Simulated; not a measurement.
System: MgO.

Calculation: relaxed lattice of one prototype by several density functionals, zero stress, symmetry kept, spin-unpolarised plane waves.

- prototype: zincblende
- atoms in cell: 2
- periodic directions: 3

Describe the result: the volume per atom by functional. The cases: PBEsol; HSE06; LDA; PBE; r2SCAN.

The least value, 11.530 Å³, is that of LDA, and the largest, 12.263 Å³, that of PBE.

| functional | volume per atom (Å³) | lattice constant a (Å) |
| --- | --- | --- |
| PBEsol | 11.971 | 4.575 |
| HSE06 | 11.884 | 4.564 |
| LDA | 11.530 | 4.518 |
| PBE | 12.263 | 4.612 |
| r2SCAN | 11.884 | 4.564 |

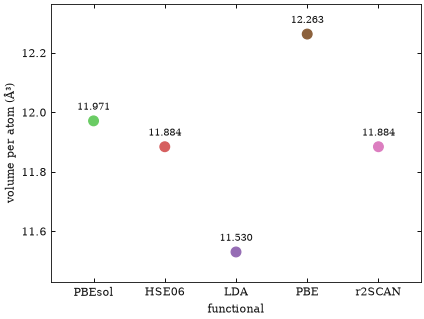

Run times: 5 timed runs behind this (inputs of 2 atoms) took 4.5 to 16 s of wall time each (median 6.2 s), on 2 threads (processor not recorded). The program was a development build.
